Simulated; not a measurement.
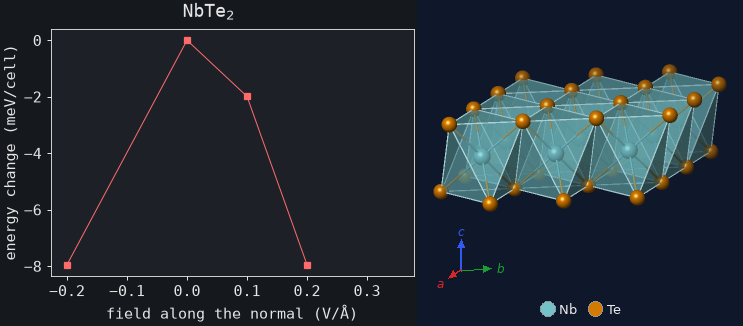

The plot gives the computed energy change against field along the normal for NbTe₂ (a slab or sheet, periodic in two directions). The slab (repeated in the plane, vacuum cut away) is drawn beside the plot.

Starting cell:
```
CELL_PARAMETERS angstrom
3.59420 0.00000 0.00000
-1.79710 3.11267 0.00000
0.00000 0.00000 32.00000
ATOMIC_POSITIONS crystal
Nb 0.00000 0.00000 0.50000
Te 0.33333 0.66667 0.55864
Te 0.66667 0.33333 0.44136
```

How it was computed, with an electronic-structure code: a free-standing sheet in an external electric field along +c, atoms held, the sheet is isolated along c, plane waves with PAW datasets, Γ-centred k mesh. Level: PBE with D3(BJ), no spin polarisation.

```
       setting     value
   wave cutoff    420 eV
        k mesh   15×15×1
   occupations  Gaussian
smearing width    0.1 eV
     cell kind      slab
      boundary  isolated
```

The point at field along the normal 0.35 V/Å is left out of the plot. What does the calculation give there?

| field along the normal (V/Å) | energy change (meV/cell) |
| --- | --- |
| 0.35 | −24.37 |

Cost: 4 timed runs behind this (PBE+D3(BJ) single point; inputs of 3 atoms) took 36 to 40 s of wall time each, on one thread (processor not recorded). The program was a development build.
